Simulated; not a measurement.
Run report: CaB₉N₉, nudged elastic band (part 1 of 2)

The run: nudged elastic band of CaB₉N₉ (slab, 19 atoms in the cell). Method and program: DFT r2SCAN, scalar-relativistic, plane waves, PAW, no spin polarisation.

It belongs to a series of runs on one base structure; here: band between the two ends. Figures and captions count atoms from 1; the log counts them from 0 in places.

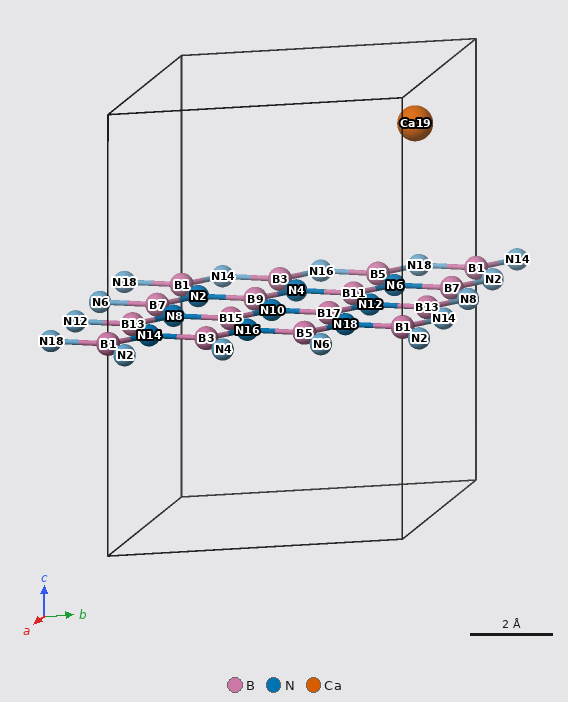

**Figure 1.** The starting structure (ball-and-stick view of the cell of the calculation, with the vacuum cut short, seen slightly off an axis; neighbours outside the cell are drawn fainter; atoms are numbered from 1 in the order of the input). An atom can appear more than once, as a periodic image.

Input file:
```yaml
crystal:
  lattice:
    - [7.53, 0.0, 0.0]
    - [-3.765, 6.521171, 0.0]
    - [0.0, 0.0, 13.0]
  atoms:
    - { symbol: B, position: [0.00026038, 0.00084804, 0.07086603] }
    - { symbol: "N", position: [0.22253699, 0.11195625, 0.07060917] }
    - { symbol: B, position: [0.00030164, 0.33415411, 0.07097539] }
    - { symbol: "N", position: [0.22254156, 0.44529322, 0.07087177] }
    - { symbol: B, position: [0.0001301, 0.66740559, 0.07059457] }
    - { symbol: "N", position: [0.22253467, 0.77862468, 0.07023899] }
    - { symbol: B, position: [0.33372905, 0.00100142, 0.07037168] }
    - { symbol: "N", position: [0.55586651, 0.11195727, 0.07062317] }
    - { symbol: B, position: [0.33370206, 0.33423974, 0.07092735] }
    - { symbol: "N", position: [0.55586758, 0.44529108, 0.0709973] }
    - { symbol: B, position: [0.33372643, 0.66740887, 0.07062215] }
    - { symbol: "N", position: [0.55585917, 0.77861292, 0.07085053] }
    - { symbol: B, position: [0.66702647, 0.00084373, 0.07088817] }
    - { symbol: "N", position: [0.88919911, 0.11195315, 0.07100734] }
    - { symbol: B, position: [0.66697845, 0.33423367, 0.07092504] }
    - { symbol: "N", position: [0.88919683, 0.4452917, 0.07085223] }
    - { symbol: B, position: [0.66694794, 0.6674608, 0.07102027] }
    - { symbol: "N", position: [0.88919943, 0.77861365, 0.07081737] }
    - { symbol: Ca, position: [0.25212114, 0.85644339, 0.38286498] }
basis:
  ecutwfc: 500.0
kpoints:
  mp_grid: { grid: [2, 2, 1] }
hamiltonian:
  xc: r2scan
scf:
  occupations: { method: gaussian, width: 0.05 }
  lower_state_search: "off"
neb:
  images: 7
  f_tol: 0.05
  initial_path: linear
  max_iterations: 18
  final_atoms:
    - { symbol: B, position: [0.00013011, 0.00073894, 0.07059457] }
    - { symbol: "N", position: [0.22253468, 0.11195803, 0.07023899] }
    - { symbol: B, position: [0.00026039, 0.33418139, 0.07086603] }
    - { symbol: "N", position: [0.222537, 0.4452896, 0.07060917] }
    - { symbol: B, position: [0.00030165, 0.66748746, 0.07097539] }
    - { symbol: "N", position: [0.22254157, 0.77862657, 0.07087177] }
    - { symbol: B, position: [0.33372644, 0.00074222, 0.07062215] }
    - { symbol: "N", position: [0.55585918, 0.11194627, 0.07085053] }
    - { symbol: B, position: [0.33372906, 0.33433477, 0.07037168] }
    - { symbol: "N", position: [0.55586652, 0.44529062, 0.07062317] }
    - { symbol: B, position: [0.33370207, 0.66757309, 0.07092735] }
    - { symbol: "N", position: [0.55586759, 0.77862443, 0.0709973] }
    - { symbol: B, position: [0.66694795, 0.00079415, 0.07102027] }
    - { symbol: "N", position: [0.88919944, 0.111947, 0.07081737] }
    - { symbol: B, position: [0.66702648, 0.33417708, 0.07088817] }
    - { symbol: "N", position: [0.88919912, 0.4452865, 0.07100734] }
    - { symbol: B, position: [0.66697846, 0.66756702, 0.07092504] }
    - { symbol: "N", position: [0.88919684, 0.77862505, 0.07085223] }
    - { symbol: Ca, position: [0.25212115, 1.18977674, 0.38286498] }
  order_check: false
```

Command:
```bash
dft run input.yaml --threads 2 --pin off --max-ram 5120MiB --backend cpu --events-out ev --progress --plain --runs-dir out
```

Output:
```
Warning: neb: disabling space-group detection — the band's intermediate images generally break the endpoint symmetry, so no spatial operation reduces the k-mesh or symmetrises the density, except that a semilocal band can use its path's symmetry ahead of convergence; time reversal is kept, so that k and −k are solved as one point where they differ and the mesh holds both, and exact exchange and, on two spinor components, a DFT+U term hold to it where the run has them: on two components no moment then forms, and a state that bears one, which a typed moment (crystal.atoms[].spin; refused beside efield: under a hybrid functional) reaches, can lie lower, under hf by electronvolts; crystal.symmetry.detect: false (a key that needs symmetry detection or time reversal refuses this as the deck is read) with time_reversal: false beside it drops time reversal too
Engine: dft, x86_64-unknown-linux-gnu
Pseudopotentials: kind: paw
Pseudopotential: B, paw, valence charge 3, recommended cutoff 500 eV (meta_gga), B.paw
Pseudopotential: N, paw, valence charge 5, recommended cutoff 500 eV (meta_gga), N.paw
Pseudopotential: Ca, paw, valence charge 10, recommended cutoff 500 eV (meta_gga), Ca.paw
Functional definition: r2SCAN
  parameter k0 = 0.174
  parameter k1 = 0.065
  parameter a1 = 4.9479
  exchange = r2scan_x(k0 = k0, k1 = k1, a1 = a1)
  correlation = r2scan_c
parallel-image band execution: 2 concurrent image workers
NEB image 0
Crystal: 19 atoms, lattice volume = 638.357 Å³
Basis set: ecut = 500 eV, 16253 PW (Γ), exchange–correlation on 240×240×384 points (64 copies of the dense FFT grid, shifted against one another)
Bands: 60, of which v1, the nominal top of the filled ones, is band 41 counted from 1 (40 counted from 0)
Symmetry: 1 space group operations
k-points: 4
Non-local potential: B, projectors of the file, l = 0: 2, l = 1: 2, l = 2: 1
Non-local potential: N, projectors of the file, l = 0: 2, l = 1: 2, l = 2: 1
Non-local potential: Ca, projectors of the file, l = 0: 3, l = 1: 2, l = 2: 2
PAW form: soft (Blöchl's): semilocal exchange-correlation on the pseudo side does not see the compensation charge
PAW frozen core: B, regenerated for the run's functional (the file was generated under x = pbe(κ = 0.804, μ = 0.2195149727645171), c = pbe(β = 0.06672455060314922))
PAW frozen core: N, regenerated for the run's functional (the file was generated under x = pbe(κ = 0.804, μ = 0.2195149727645171), c = pbe(β = 0.06672455060314922))
PAW frozen core: Ca, regenerated for the run's functional (the file was generated under x = pbe(κ = 0.804, μ = 0.2195149727645171), c = pbe(β = 0.06672455060314922))
PAW one-centre angular grid: B, 302 points (default); XC on 160 Gauss nodes
PAW one-centre angular grid: N, 302 points (default); XC on 160 Gauss nodes
PAW one-centre angular grid: Ca, 302 points (default); XC on 160 Gauss nodes
Initial density: superposition of atomic densities (neutral atoms: chi_scale 0, normalization atom), corrected by the library's trained network
Initial wavefunctions: pseudopotential atomic-orbital guess
Functional: x = r2scan, c = r2scan; τ floored in thin density (d = 2e-4 eV/Å³)
SCF iter   1: F=-6716.270172 eV  HF=-6715.965895 eV  |F-HF|=3.04e-1  |Δ(HF+E_count)|=         —  Δρ=4.90e-3  dr2=4.61e-1  dr2_τ=2.97e0  ethr=1.77e-3  ⟨swp⟩=14.2  Hψ=1720  notcnv=0  defer=18
preconditioner: auto → Resta (q_TF=auto, 1.938 Å⁻¹)  ε∞=2.1  [insulator: Δε(μ)=1.814 eV  Ē_g=11.887 eV  σ=0.050 eV  W_gap=1.00  n_scr=86 (ndim 8)  ℏωp=12.3 eV  f_vac=0.575  D(μ)=0.00/eV (n_scr^D=0)  ε∞_Penn≈2.1  vacuum switching on, ρ_ref=1.0e-2 e/Å³]
SCF iter   2: F=-6716.412554 eV  HF=-6716.452720 eV  |F-HF|=4.02e-2  |Δ(HF+E_count)|=   4.87e-1  Δρ=3.14e-3  dr2=9.24e-2  dr2_τ=1.90e-3  ethr=5.62e-4  ⟨swp⟩=3.8  Hψ=479  notcnv=0  defer=44
SCF iter   3: F=-6716.433597 eV  HF=-6716.433232 eV  |F-HF|=3.65e-4  |Δ(HF+E_count)|=   1.95e-2  Δρ=8.97e-4  dr2=6.30e-3  dr2_τ=6.39e-4  ethr=1.13e-4  ⟨swp⟩=3.5  Hψ=438  notcnv=0  defer=38
SCF iter   4: F=-6716.434741 eV  HF=-6716.434477 eV  |F-HF|=2.64e-4  |Δ(HF+E_count)|=   1.24e-3  Δρ=3.31e-4  dr2=1.07e-3  dr2_τ=8.90e-5  ethr=7.68e-6  ⟨swp⟩=3.2  Hψ=396  notcnv=0  defer=38
SCF iter   5: F=-6716.434992 eV  HF=-6716.435016 eV  |F-HF|=2.45e-5  |Δ(HF+E_count)|=   5.40e-4  Δρ=1.74e-4  dr2=1.74e-4  dr2_τ=3.65e-5  ethr=1.31e-6  ⟨swp⟩=2.2  Hψ=414  notcnv=0  defer=38
SCF iter   6: F=-6716.435079 eV  HF=-6716.435070 eV  |F-HF|=9.03e-6  |Δ(HF+E_count)|=   5.36e-5  Δρ=3.31e-5  dr2=1.18e-5  dr2_τ=4.94e-7  ethr=2.12e-7  ⟨swp⟩=2.0  Hψ=377  notcnv=0  defer=38
SCF iter   7: F=-6716.435381 eV  HF=-6716.435382 eV  |F-HF|=7.62e-7  |Δ(HF+E_count)|=   3.12e-4  Δρ=1.66e-5  dr2=2.11e-6  dr2_τ=2.19e-7  ethr=1.44e-8  ⟨swp⟩=2.8  Hψ=418  notcnv=0  defer=38
SCF iter   8: F=-6716.435382 eV  HF=-6716.435382 eV  |F-HF|=5.13e-8  |Δ(HF+E_count)|=   3.70e-8  Δρ=6.43e-6  dr2=3.37e-7  dr2_τ=3.46e-8  ethr=2.57e-9  ⟨swp⟩=2.0  Hψ=358  notcnv=0  defer=38
SCF iter   9: F=-6716.435382 eV  HF=-6716.435382 eV  |F-HF|=3.87e-8  |Δ(HF+E_count)|=   5.50e-8  Δρ=1.67e-6  dr2=1.90e-8  dr2_τ=1.59e-9  ethr=1.22e-10  ⟨swp⟩=5.0  Hψ=829  notcnv=0
SCF 1 converged in 9 iterations: F = -6716.435382 eV  dr2 = 1.90e-8
  greatest PAW one-centre occupation: 0.996 electrons in one spin orbital (limit 2), on the Ca atom at site 18 (counted from 0), in its partial waves of l = 0
NSCF: frozen V_eff on 4 k-points
NEB image 8
SCF iter   1: F=-6716.271280 eV  HF=-6715.965690 eV  |F-HF|=3.06e-1  |Δ(HF+E_count)|=         —  Δρ=4.90e-3  dr2=4.59e-1  dr2_τ=2.97e0  ethr=1.77e-3  ⟨swp⟩=14.2  Hψ=1740  notcnv=0  defer=17
preconditioner: auto → Resta (q_TF=auto, 1.938 Å⁻¹)  ε∞=2.1  [insulator: Δε(μ)=1.813 eV  Ē_g=11.887 eV  σ=0.050 eV  W_gap=1.00  n_scr=86 (ndim 8)  ℏωp=12.3 eV  f_vac=0.575  D(μ)=0.00/eV (n_scr^D=0)  ε∞_Penn≈2.1  vacuum switching on, ρ_ref=1.0e-2 e/Å³]
SCF iter   2: F=-6716.412501 eV  HF=-6716.452776 eV  |F-HF|=4.03e-2  |Δ(HF+E_count)|=   4.87e-1  Δρ=3.14e-3  dr2=9.25e-2  dr2_τ=1.89e-3  ethr=5.59e-4  ⟨swp⟩=3.8  Hψ=479  notcnv=0  defer=44
SCF iter   3: F=-6716.433611 eV  HF=-6716.433187 eV  |F-HF|=4.24e-4  |Δ(HF+E_count)|=   1.96e-2  Δρ=8.86e-4  dr2=6.17e-3  dr2_τ=6.26e-4  ethr=1.13e-4  ⟨swp⟩=3.2  Hψ=436  notcnv=0  defer=38
SCF iter   4: F=-6716.434751 eV  HF=-6716.434468 eV  |F-HF|=2.83e-4  |Δ(HF+E_count)|=   1.28e-3  Δρ=3.23e-4  dr2=1.04e-3  dr2_τ=8.24e-5  ethr=7.52e-6  ⟨swp⟩=3.2  Hψ=390  notcnv=0  defer=38
SCF iter   5: F=-6716.434980 eV  HF=-6716.435012 eV  |F-HF|=3.19e-5  |Δ(HF+E_count)|=   5.44e-4  Δρ=1.75e-4  dr2=1.72e-4  dr2_τ=3.60e-5  ethr=1.27e-6  ⟨swp⟩=2.2  Hψ=414  notcnv=0  defer=38
SCF iter   6: F=-6716.435066 eV  HF=-6716.435058 eV  |F-HF|=8.71e-6  |Δ(HF+E_count)|=   4.56e-5  Δρ=3.29e-5  dr2=1.17e-5  dr2_τ=5.06e-7  ethr=2.10e-7  ⟨swp⟩=2.0  Hψ=377  notcnv=0  defer=38
SCF iter   7: F=-6716.435381 eV  HF=-6716.435382 eV  |F-HF|=6.73e-7  |Δ(HF+E_count)|=   3.24e-4  Δρ=1.59e-5  dr2=1.98e-6  dr2_τ=1.95e-7  ethr=1.43e-8  ⟨swp⟩=2.8  Hψ=408  notcnv=0  defer=38
SCF iter   8: F=-6716.435382 eV  HF=-6716.435382 eV  |F-HF|=7.32e-8  |Δ(HF+E_count)|=   3.43e-9  Δρ=6.44e-6  dr2=3.34e-7  dr2_τ=3.45e-8  ethr=2.41e-9  ⟨swp⟩=2.0  Hψ=362  notcnv=0  defer=38
SCF iter   9: F=-6716.435382 eV  HF=-6716.435382 eV  |F-HF|=3.85e-8  |Δ(HF+E_count)|=   3.36e-8  Δρ=1.68e-6  dr2=1.91e-8  dr2_τ=1.60e-9  ethr=1.22e-10  ⟨swp⟩=5.0  Hψ=829  notcnv=0
SCF 2 converged in 9 iterations: F = -6716.435382 eV  dr2 = 1.91e-8
NSCF: frozen V_eff on 4 k-points
NEB end point (image 0): max|allowed force component| = 2.563e-3 eV/Å (the criterion of neb.relax_end_points is 1.000e-2)
[...]
NEB end point (image 8): max|allowed force component| = 2.560e-3 eV/Å (the criterion of neb.relax_end_points is 1.000e-2)
NEB image 1
preconditioner: auto → Resta (q_TF=auto, 1.938 Å⁻¹)  ε∞=2.1  [insulator: Δε(μ)=1.815 eV  Ē_g=11.892 eV  σ=0.050 eV  W_gap=1.00  n_scr=86 (ndim 8)  ℏωp=12.3 eV  f_vac=0.575  D(μ)=0.00/eV (n_scr^D=0)  ε∞_Penn≈2.1  vacuum switching on, ρ_ref=1.0e-2 e/Å³]
NEB image 2
preconditioner: auto → Resta (q_TF=auto, 1.938 Å⁻¹)  ε∞=2.1  [insulator: Δε(μ)=1.816 eV  Ē_g=11.895 eV  σ=0.050 eV  W_gap=1.00  n_scr=86 (ndim 8)  ℏωp=12.3 eV  f_vac=0.575  D(μ)=0.00/eV (n_scr^D=0)  ε∞_Penn≈2.1  vacuum switching on, ρ_ref=1.0e-2 e/Å³]
NEB image 3
preconditioner: auto → Resta (q_TF=auto, 1.938 Å⁻¹)  ε∞=2.1  [insulator: Δε(μ)=1.815 eV  Ē_g=11.897 eV  σ=0.050 eV  W_gap=1.00  n_scr=86 (ndim 8)  ℏωp=12.3 eV  f_vac=0.575  D(μ)=0.00/eV (n_scr^D=0)  ε∞_Penn≈2.1  vacuum switching on, ρ_ref=1.0e-2 e/Å³]
NEB image 4
preconditioner: auto → Resta (q_TF=auto, 1.938 Å⁻¹)  ε∞=2.1  [insulator: Δε(μ)=1.814 eV  Ē_g=11.893 eV  σ=0.050 eV  W_gap=1.00  n_scr=86 (ndim 8)  ℏωp=12.3 eV  f_vac=0.575  D(μ)=0.00/eV (n_scr^D=0)  ε∞_Penn≈2.1  vacuum switching on, ρ_ref=1.0e-2 e/Å³]
NEB image 5
preconditioner: auto → Resta (q_TF=auto, 1.938 Å⁻¹)  ε∞=2.1  [insulator: Δε(μ)=1.813 eV  Ē_g=11.886 eV  σ=0.050 eV  W_gap=1.00  n_scr=86 (ndim 8)  ℏωp=12.3 eV  f_vac=0.575  D(μ)=0.00/eV (n_scr^D=0)  ε∞_Penn≈2.1  vacuum switching on, ρ_ref=1.0e-2 e/Å³]
NEB image 6
preconditioner: auto → Resta (q_TF=auto, 1.938 Å⁻¹)  ε∞=2.1  [insulator: Δε(μ)=1.815 eV  Ē_g=11.884 eV  σ=0.050 eV  W_gap=1.00  n_scr=86 (ndim 8)  ℏωp=12.3 eV  f_vac=0.575  D(μ)=0.00/eV (n_scr^D=0)  ε∞_Penn≈2.1  vacuum switching on, ρ_ref=1.0e-2 e/Å³]
NEB image 7
preconditioner: auto → Resta (q_TF=auto, 1.938 Å⁻¹)  ε∞=2.1  [insulator: Δε(μ)=1.812 eV  Ē_g=11.884 eV  σ=0.050 eV  W_gap=1.00  n_scr=86 (ndim 8)  ℏωp=12.3 eV  f_vac=0.575  D(μ)=0.00/eV (n_scr^D=0)  ε∞_Penn≈2.1  vacuum switching on, ρ_ref=1.0e-2 e/Å³]
NEB image 1
NSCF: frozen V_eff on 4 k-points
NEB image 2
NSCF: frozen V_eff on 4 k-points
NEB image 4
NSCF: frozen V_eff on 4 k-points
NEB image 5
NSCF: frozen V_eff on 4 k-points
NEB image 6
NSCF: frozen V_eff on 4 k-points
NEB image 7
NSCF: frozen V_eff on 4 k-points
NEB image 3
NSCF: frozen V_eff on 4 k-points
the band table was solved once a step of the walk had ended and its energy, with any forces and stress, was formed, with the checks that follow a solve (1675 applications of the Hamiltonian). They found nothing against the state; the energy, forces and stress were not computed again (output.eigenvalues in the input reference)
NEB iter   1: max|band force component| = 2.627e-2 eV/Å  barrier→ = 0.0003 eV  barrier← = 0.0003 eV  CI = image 3  Δτ_max = 0.0000 Å  (81 SCF iters)
```

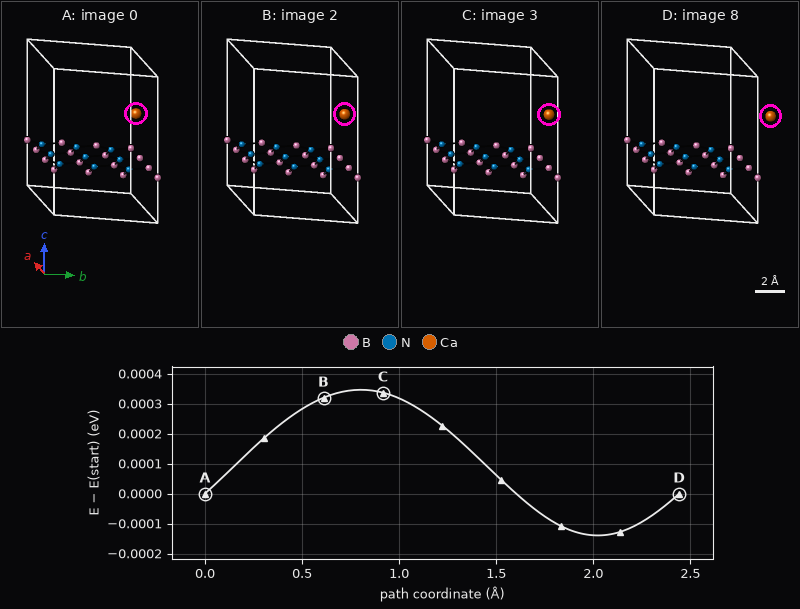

**Figure 2.** Images of the last band (counted from 0; ball-and-stick, simulation cell, with the vacuum cut short, seen at an oblique angle), with the moving atom and its periodic copies ringed, above the energy along the path; the line is a cubic interpolation that uses the forces. The highest image is number 3, 0.000 eV above the start and 0.000 eV above the end (the climbing image); start and end have the same energy. The path is 2.44 Å long, and Ca19 moves most (2.51 Å). The band converged in 1 iterations.

```
NEB image 3
Initial density: handed on by an earlier stage of this run
Initial wavefunctions: those handed on with the density
preconditioner: auto → Resta (q_TF=auto, 1.938 Å⁻¹)  ε∞=2.2  [insulator: Δε(μ)=1.767 eV  Ē_g=10.119 eV  σ=0.050 eV  W_gap=1.00  n_scr=86 (ndim 8)  ℏωp=11.0 eV  f_vac=0.568  D(μ)=0.00/eV (n_scr^D=0)  ε∞_Penn≈2.2  vacuum switching on, ρ_ref=7.4e-3 e/Å³]
NSCF: frozen V_eff on 4 k-points
the band table was solved once a step of the walk had ended and its energy, with any forces and stress, was formed, with the checks that follow a solve (1180 applications of the Hamiltonian). They found nothing against the state; the energy, forces and stress were not computed again (output.eigenvalues in the input reference)
Free energy (F): -6716.435045 eV
Harris-Foulkes:  -6716.435045 eV  (|F-HF|=1.41e-8)
Internal energy: -6716.435045 eV  (E = F + TS)
E sigma→0 (E₀):  -6716.435045 eV
Fermi energy:    0.564402 eV
--- Per-component energies (eV) ---
  E_band       = -982.681630
  E_kinetic    = 1916.994895
  E_local      = -17903.755924  (includes V_loc(G=0)·N_el)
  E_nonlocal   = 575.746874
  E_hartree    = 7971.895944
  E_xc         = -948.567237
  E_vxc        = -1321.047497  (∫ρ·V_xc dr)
  E_paw        = -2751.316452  (= ΣΔE_a)
  E_vpaw       = -271.993116  (= ΣTr[D̂ρ^β])
  E_aug_tail   = 0.000185  (compensation charges beyond the density's cutoff)
  E_vtau       = 77.581180  (kinetic-family band-sum trace: ∫τ·v_τ [+ j·A + Jᵃ·Aᵃ] dr)
  E_ewald      = 4423.219395
  E_core_change = -0.652725  (= ΣΔE_core)
  E_smearing   = -0.000000  (= −TS)
  E_closure    = 0.000000  (closes the sum)
  Σ components = -6716.435045   (vs F -6716.435045, Δ=0.00e0)
```

The r2SCAN path search behind this (19 atoms in its input) took 3.8 min of wall time on 2 threads of Intel Xeon 6975P-C (Granite Rapids), with a peak memory of 4.3 GiB. The host was shared with other jobs. The program was a development build.
